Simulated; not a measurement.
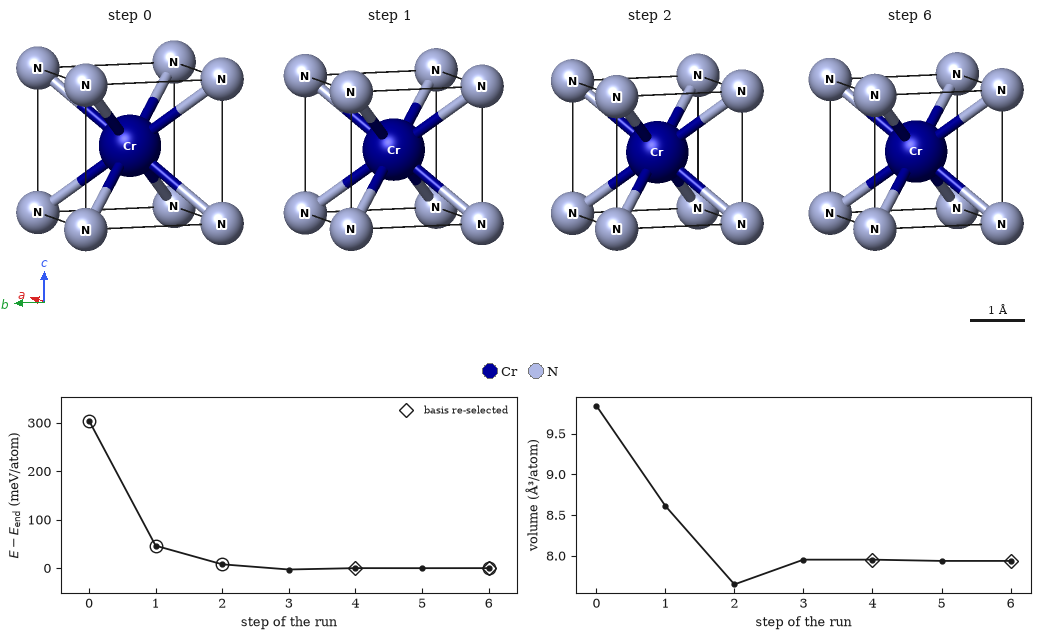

Frames of a relaxation of solid CrN (a generated structure, set up in P4/mmm) (coarse preliminary run), marked on the history of the run. Style: ball-and-stick. Shown: the cell of the calculation, from a free direction.

Level of theory: DFT PBE, scalar-relativistic, plane waves, PAW. Settings: plane-wave cutoff 420 eV; k-point mesh 6 × 6 × 6; occupations gaussian; smearing width 0.1 eV; collinear spin; cell and atoms relaxed; force threshold 0.04 eV/Å; at most 70 steps.

Describe the path.

Answer. Over 4 accepted moves (6 points after the start) the energy falls by 305 meV per atom. All forces vanish by symmetry, so only the cell relaxes. The pressure goes from −42.07 to 0.00 GPa. The SCF was repeated twice at an unchanged geometry on a basis and grid sized afresh for the cell, which shifted the energy by 2.8 meV per atom at most. The atoms keep their places relative to the cell (all moves are under 0.005 Å). The drawn cell changes as follows: a = b 2.693 → 2.513 Å (−6.7 %), c 2.714 → 2.513 Å (−7.4 %); the volume changes by −19.3 %. Near-neighbour distances that change, for instance: Cr–Cr 2.714 → 2.513 Å, Cr–Cr 2.693 → 2.513 Å, Cr–N 2.338 → 2.177 Å. The space group (tolerance 0.01 Å) goes from P4/mmm (No. 123) to Pm-3m (No. 221). Energy changes below include the shifts from bases selected anew. From step 0 to 1: volume −12.5 %, energy −258 meV per atom. From step 1 to 2: volume −11.2 %, energy −38.4 meV per atom. From step 2 to 6: volume +3.8 %, energy −7.9 meV per atom.

| step | E − E(0), meV/atom | pressure, GPa | volume, Å³/atom | note |
| --- | --- | --- | --- | --- |
| 0 | 0.00 | -42.07 | 9.842 |  |
| 1 | -258.27 | -21.09 | 8.612 |  |
| 2 | -296.72 | 12.88 | 7.649 |  |
| 3 | -307.43 | -0.26 | 7.953 |  |
| 4 | -304.60 | -0.61 | 7.953 | same geometry, new basis |
| 5 | -304.69 | 0.00 | 7.937 |  |
| 6 | -304.59 | 0.00 | 7.937 | same geometry, new basis |

Limits of the set-up: the k-point mesh may be coarse for a cell with partly filled bands.

The PBE cell relaxation behind this (2 atoms in its input) took 15 s on one thread of Intel Xeon Platinum 8259CL (Skylake/Cascade Lake), with a peak memory of 0.36 GiB. Launch command: `dft run input.yaml --threads 1 --pin off --max-ram 2560MiB --backend cpu --events-out ev --progress --plain --runs-dir out`. The host was shared, so the time is rough. The program was a development build.
